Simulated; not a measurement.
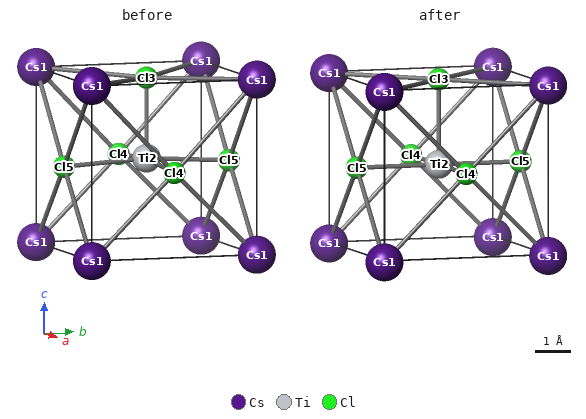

The structure of solid CsTiCl₃ (built on the tetragonal perovskite_99 type) (coarse preliminary run) before (left) and after (right) a relaxation, at one scale.

The picture is a ball-and-stick view of the cell of the calculation, seen slightly off an axis.

Case: tetragonal perovskite type (P4mm, No. 99).

These are results of DFT PBEsol, scalar-relativistic, plane waves, PAW, not measurements. Settings: plane-wave cutoff 420 eV; k-point mesh 4 × 4 × 4; occupations gaussian; smearing width 0.1 eV; collinear spin; cell and atoms relaxed; force threshold 0.04 eV/Å; at most 70 steps.

What changed between the two?

After 2 accepted moves (3 points after the start) the energy has fallen by 0.114 eV per cell of the calculation. Largest force component: 0.91 eV/Å at the start, 0.015 eV/Å at the end. Pressure: −1.01 GPa at the start and −0.02 GPa at the end. The SCF was repeated once at an unchanged geometry on a basis and grid sized afresh for the cell, which shifted the energy by 0.1 meV per cell of the calculation at most. Ti2 moves most relative to the cell: 0.11 Å along −c. Largest moves by element: Ti 0.11 Å, Cl 0.09 Å, Cs 0.04 Å. The volume changes by −4.2 %, with a = b 5.050 → 5.011 Å (−0.8 %), c 5.113 → 4.976 Å (−2.7 %). Some distances before and after: Ti2–Cl3 2.761 → 2.490 Å, Ti2–Cl3 (another image) 2.352 → 2.485 Å, Cs1–Cl4 3.648 → 3.532 Å, Cs1–Cl3 3.573 → 3.543 Å. Bond angles that change, for instance: Ti2–Cl4–Ti2 173.0° → 179.8°, Cl4–Ti2–Cl4 173.0° → 179.8°, Cs1–Cl3–Cs1 175.9° → 180.0°. The space group (tolerance 0.01 Å) goes from P4mm (No. 99) to P4/mmm (No. 123).

Cost: the PBEsol cell relaxation behind this (5 atoms in its input) took 48 s (wall time) on one thread of Arm Neoverse V2, with a peak memory of 0.42 GiB. The command was `dft run input.yaml --threads 1 --pin off --max-ram 2560MiB --backend cpu --events-out ev --progress --plain --runs-dir out`. The host was shared, so the time is rough. The program was a development build.
